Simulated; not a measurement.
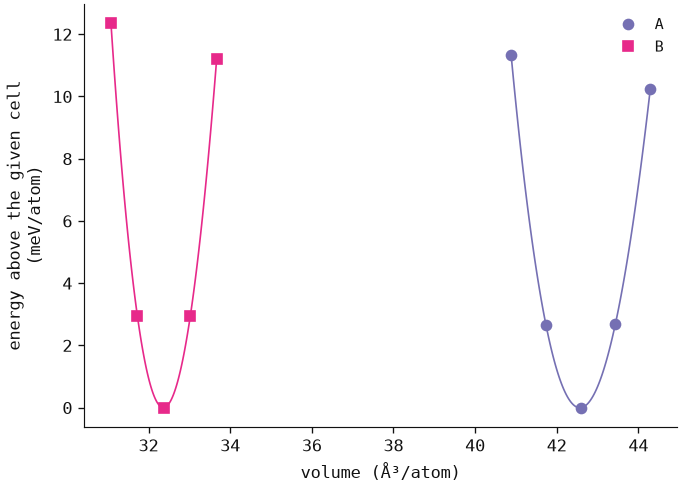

The figure compares two calculations of the energy against volume, each curve from its own zero. The first is for ThTe, space group F-43m (No. 216) (cell built by us, not taken from a database).

The cell holds 2 atoms.

How it was computed, with an electronic-structure code: plane-wave density functional theory, PAW datasets, Gaussian smearing 0.05 eV: equation of state, the given cell scaled in volume with shape and atoms relaxed at each volume (as far as symmetry leaves them free); third-order Birch-Murnaghan fit. Level: PBEsol, no spin polarisation.

- PAW set: soft_2
- wave cutoff: 420 eV
- k mesh: 8×8×8
- symmetry use: detected

In the second, Te is replaced by P on all its sites, which gives ThP in the same structure.

### Which of A and B is the second calculation, and what did the change do?

B. The equilibrium volume falls from 42.57 to 32.36 Å³/atom (−24 %) and the bulk modulus rises from 50.6 to 72.7 GPa (+44 %).

V0 and the bulk modulus come from third-order Birch–Murnaghan fits.

Run times: 10 of the runs behind this (PBEsol single point; inputs of 2 atoms) took 1.6 to 14 s of wall time each (median 3 s), on 4 threads of Arm Neoverse N1 (where recorded). Some hosts were shared, and the program was a development build.
